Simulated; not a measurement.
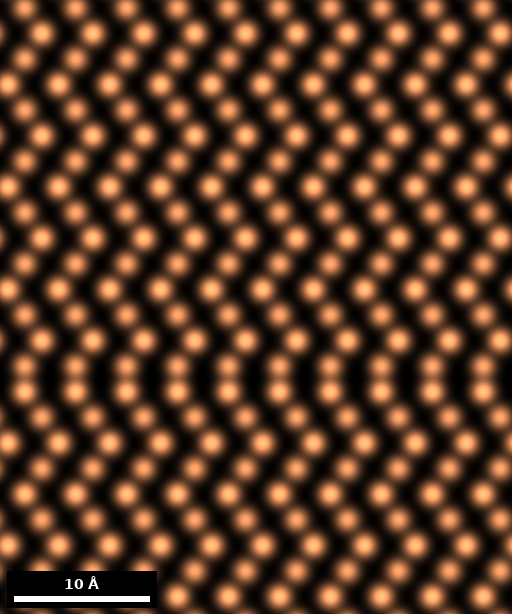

Dark-field STEM-like image of CeSb (P6_3/mmc, No. 194) along [100]. Simulation: incoherent imaging, intensity Z^1.6 per atom, probe width 1.30 Å, thin sample. The display is stretched by a gamma of 0.8; percentages refer to the linear signal.

One planar defect was built into the perfect crystal by geometry alone, without relaxation. Host structure: coordinates from a relaxation with DFT PBEsol, scalar-relativistic, plane waves, PAW; the starting structure was generated, so it need not be a known form of this composition.

Question: Find the planar defect and say what kind it is.

Answer: A planar fault (a stacking fault or antiphase boundary) runs horizontally about 28 Å below the top edge. The part above it is shifted along the boundary by 2/3 of the 3.75 Å repeat of the rows (2.5 Å to the right, the same as 1.2 Å to the left); both parts keep the same orientation.

Cost: the PBEsol cell relaxation behind this (4 atoms in its input) took 3.4 min (wall time) on 4 threads (processor not recorded). The program was a development build.
